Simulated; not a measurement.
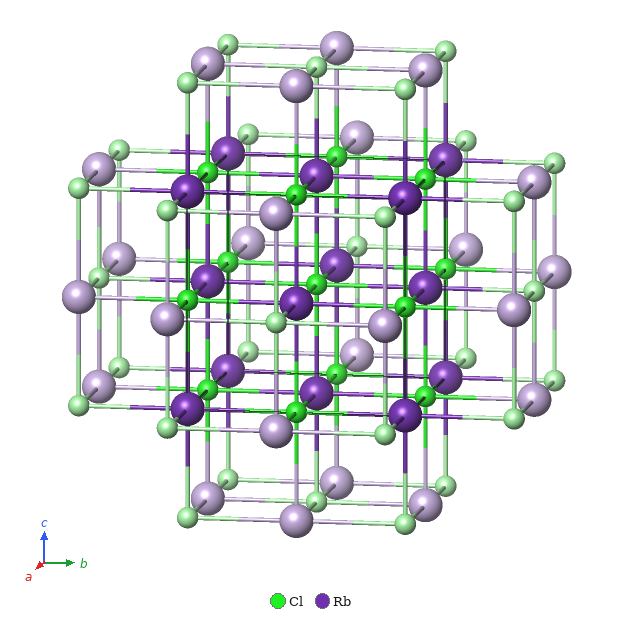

Ball-and-stick drawing of the structure, looking slightly off an axis. The edges of the drawn cell (a repeat of the simulation cell) are marked. Atoms just outside the outline that bond to atoms inside are added, in fainter colours.

RbCl, a = 6.612 Å, b = 6.612 Å, c = 6.612 Å, α = 90.00°, β = 90.00°, γ = 90.77°. Strictly the space group is Immm (No. 71, within 0.01 Å). It is a distorted form of a face-centred cubic structure, space group Fm-3m (No. 225) within 0.25 Å: rock salt (NaCl type). The initial geometry was a structure type filled with these elements by a generator (whether the compound takes this form wasn't checked). The cell was then strained or its atoms displaced on purpose. It was run through an electronic-structure code as a DFT input.

This one geometry was computed with an electronic-structure code (DFT, plane waves, PAW) at three levels of theory: HSE06, PBE and r2SCAN. It was relaxed with r2SCAN and then strained.

**How does the band gap change with the level of theory?**

PBE: a gap of 4.95 eV, direct; r2SCAN: a gap of 5.55 eV, direct; HSE06: a gap of 6.24 eV, direct.

**Collect the results in a table.**

| level | cutoff (eV) | k-mesh of the run's cell | gap (eV) | pressure (GPa) |
| --- | --- | --- | --- | --- |
| HSE06 | 420 | 4×4×4 | 6.24 | 0.3 |
| PBE | 420 | 6×6×6 | 4.95 | 0.6 |
| r2SCAN | 500 | 6×6×6 | 5.55 | 0.0 |

Gaps are taken on the k-mesh, the band path or extra points of each run.

Wall times with 2 atoms in the input: PBE single point, 1 s; r2SCAN single point, 2.6 s; HSE06 single point, 14 s. They ran on 4 threads (processor not recorded). This isn't a like-for-like benchmark. The program was a development build.
